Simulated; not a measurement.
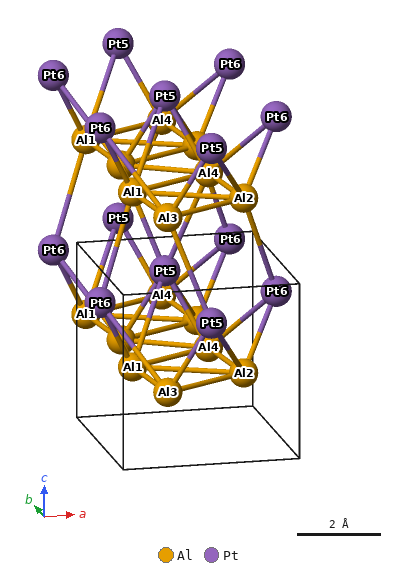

Starting structure of crystalline Al₂Pt (a generated structure, set up in Pba2) (coarse preliminary run). A ball-and-stick model of the cell of the calculation, repeated 1 × 2 × 2 with one cell outlined, seen slightly off an axis.

The calculation used an electronic-structure code, DFT PBE, scalar-relativistic, plane waves, PAW.

The input:
```yaml
crystal:
  lattice:
    - [4.38814326, 0.0, 0.0]
    - [0.0, 4.87498428, 0.0]
    - [0.0, 0.0, 4.39361145]
  atoms:
    - { symbol: Al, position: [0.21613824, 0.61858455, 0.38936821] }
    - { symbol: Al, position: [0.78386176, 0.38141545, 0.38936821] }
    - { symbol: Al, position: [0.28386176, 0.11858455, 0.38936821] }
    - { symbol: Al, position: [0.71613824, 0.88141545, 0.38936821] }
    - { symbol: Pt, position: [0.5, 0.0, 0.80676493] }
    - { symbol: Pt, position: [0.0, 0.5, 0.80676493] }
basis:
  ecutwfc: 420
kpoints:
  mp_grid: { grid: [4, 4, 4] }
hamiltonian:
  xc: pbe
scf:
  occupations: { method: gaussian, width: 0.1 }
  lower_state_search: "off"
output:
  forces: true
  stress: true
  eigenvalues: true
relax:
  adjacent_minimum: "off"
  f_tol: 0.04
  max_steps: 70
  cell: { stress_tol: 0.4 }
```

Run as
```bash
dft run input.yaml --threads 1 --pin off --max-ram 2560MiB --backend cpu --events-out ev --progress --plain --runs-dir out
```

### Predict the outcome.

After 18 accepted moves (24 points after the start) the energy has fallen by 7.637 eV per cell of the calculation. Largest force component: 6.9 eV/Å at the start, 0.0021 eV/Å at the end. The pressure goes from 36.54 to −0.06 GPa. The line search rejected the trial steps at points 17, 19, 22 of the run, counted from 0. At 3 points the geometry stayed and the basis and grid were re-selected for the new cell (energy shift of 0.359 eV per cell of the calculation at most each time). The largest moves relative to the cell, 0.77 Å, are those of Al1, Al2, Al3 and Al4. Al4 goes along [3 −1 −1]. Largest moves by element: Al 0.77 Å, Pt 0.15 Å. The drawn cell changes as follows: a 4.388 → 6.199 Å (+41.3 %), b 4.875 → 5.849 Å (+20.0 %), c 4.394 → 2.772 Å (−36.9 %); the volume changes by +6.9 %. Near-neighbour distances that change, for instance: Al1–Al2 2.221 → 4.530 Å, Pt5–Pt5 4.394 → 2.772 Å, Al1–Al1 4.394 → 2.772 Å, Al1–Pt5 3.400 → 2.646 Å. Near contacts open: Al1–Al2 (2.22 → 4.53 Å), Al3–Al4 (2.22 → 4.53 Å). Bond angles that change, for instance: Al3–Pt5–Al3 125.3° → 62.9°, Pt6–Al1–Pt6 125.3° → 62.9°, Al3–Pt5–Al4 62.4° → 117.1°. The space group (tolerance 0.01 Å) goes from Pba2 (No. 32) to Pbam (No. 55).

Final geometry:

```xyz
6
Lattice="6.1985 0.0000 0.0000 0.0000 5.8488 0.0000 0.0000 0.0000 2.7716" Properties=species:S:1:pos:R:3 pbc="T T T"
Al    2.0697    3.8440    1.0028
Al    4.1288    2.0048    1.0028
Al    1.0296    0.9196    1.0028
Al    5.1690    4.9292    1.0028
Pt    3.0993    5.8488    2.3888
Pt    0.0000    2.9244    2.3888
```

The end point in the same view:

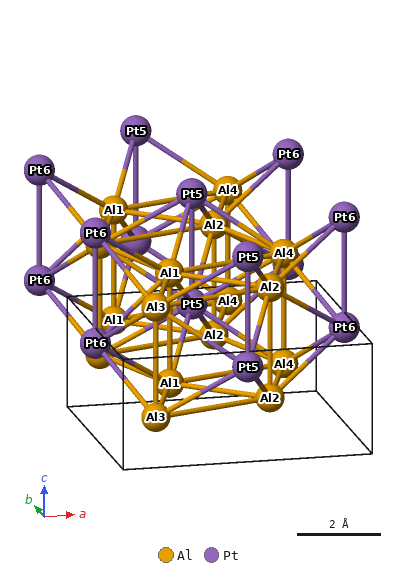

The PBE cell relaxation behind this (6 atoms in its input) took 2.2 min on one thread of Intel Xeon at 2.7 GHz, with a peak memory of 0.4 GiB. The host was shared with other jobs. The program was a development build.
